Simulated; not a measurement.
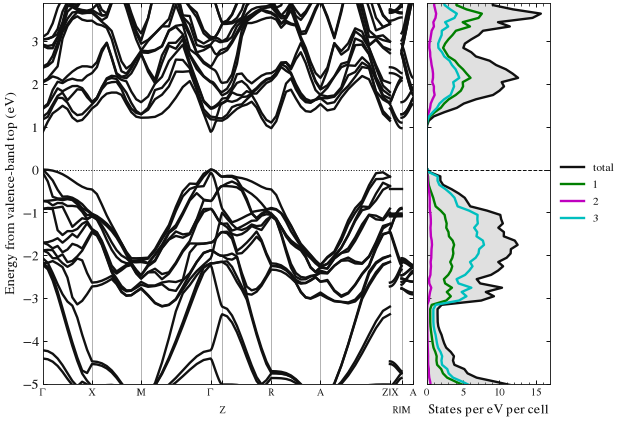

Band structure and density of states. Energies are counted from the top of the valence band. The partial curves are projected on Löwdin-orthogonalised atomic shells.

Calculation on Al5InSb6, space group P-4m2 (No. 115), 12 atoms in the cell.

Method: DFT PBE, scalar-relativistic, plane waves, PAW, no spin polarisation, 6×6×2 k mesh, 420 eV cutoff, Gaussian smearing of 0.02 eV.

The numbered curves are projections. Which is which? The candidates: Al, In, Sb.

Answer. 1 is Al; 2 is In; 3 is Sb.

Is there a gap? Give its size, its kind and where the band edges lie.

Answer. The material is gapped. The gap along this path is 0.88 eV and direct: both edges lie at Γ.

The structure is an invented one, so it need not be a known or stable phase. Spin-orbit coupling is left out, which matters for Sb.

Cost: the PBE single point behind this (12 atoms in its input) took 4.9 min on one thread of Intel Xeon Platinum 8259CL (Skylake/Cascade Lake), with a peak memory of 1.8 GiB. The host was shared with other jobs. The program was a development build.
